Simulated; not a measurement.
System: wurtzite InP, space group P6_3mc (No. 186), 4 atoms in the cell, relaxed with r2SCAN; a = 4.170 Å, c = 6.845 Å (hexagonal axes). Starting point: HSE06, built-in PAW set, no spin polarisation, no spin-orbit coupling, 6×6×2 k mesh, 420 eV cutoff, fixed occupations. Many-body step: G0W0 with empty bands 565, screening cutoff 180 eV and frequency treatment contour deformation.

In HSE06 the smallest gap over these k points is 1.42 eV, with direct gaps of 1.42 eV at Γ, 3.14 eV at A and 3.60 eV at M.

> What does G0W0 give?

Over the k points that were corrected, the smallest gap goes from 1.42 eV in HSE06 (direct at Γ) to 1.56 eV in G0W0 (direct at Γ), a change of +0.14 eV (+10 %). Counted from the valence top, the lowest empty level moves by +0.14 eV at Γ, +0.16 eV at A and +0.13 eV at M; over the 11 points that were corrected the shifts run from +0.08 to +0.17 eV: a spread of 0.09 eV on a mean of 0.14 eV, so one scissor shift describes this level only roughly. Only two empty levels a point were corrected, so a higher one could drop under them. Down to 2.7 eV under the top, the filled levels keep their depth under the top to within 0.03 eV.

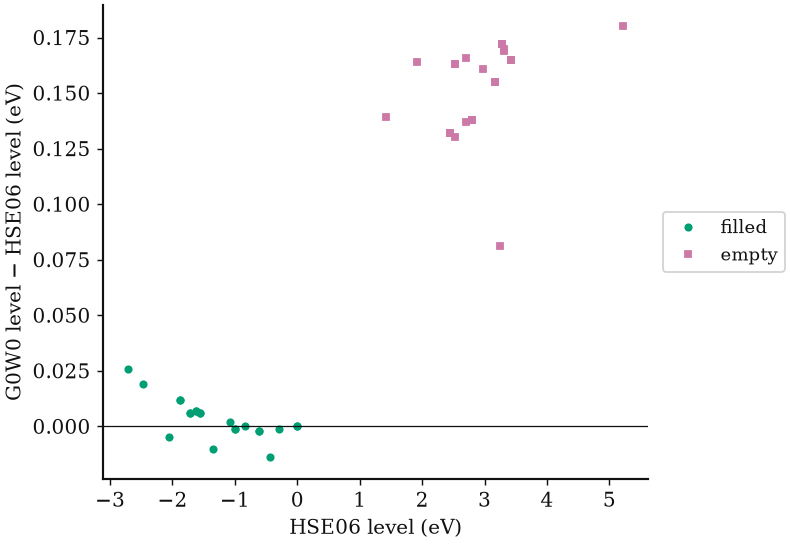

Change of each level from HSE06 to G0W0 against its HSE06 energy, both sets counted from their own valence top.

```
k point  HSE06 direct gap (eV)  G0W0 direct gap (eV)
      Γ                   1.42                  1.56
      A                   3.14                  3.30
      M                   3.60                  3.73
```

The k mesh is coarse (spacing up to 0.46 Å⁻¹), so the values aren't converged, least of all with exact exchange. The filled d shell of In makes GW gaps converge slowly, so they lie under their value at the basis limit. Spin-orbit coupling is left out, which matters for In. The PAW data sets were made with another functional. The usual form of InP is zincblende. Bands, cutoffs and mesh are finite, so these values aren't at the basis limit.

The run behind this (4 atoms in its input) needed 60 s of wall time on one NVIDIA H100 GPU, with 2 threads of AMD EPYC 7R13 (Zen 3). The host was shared, and the program was a development build.
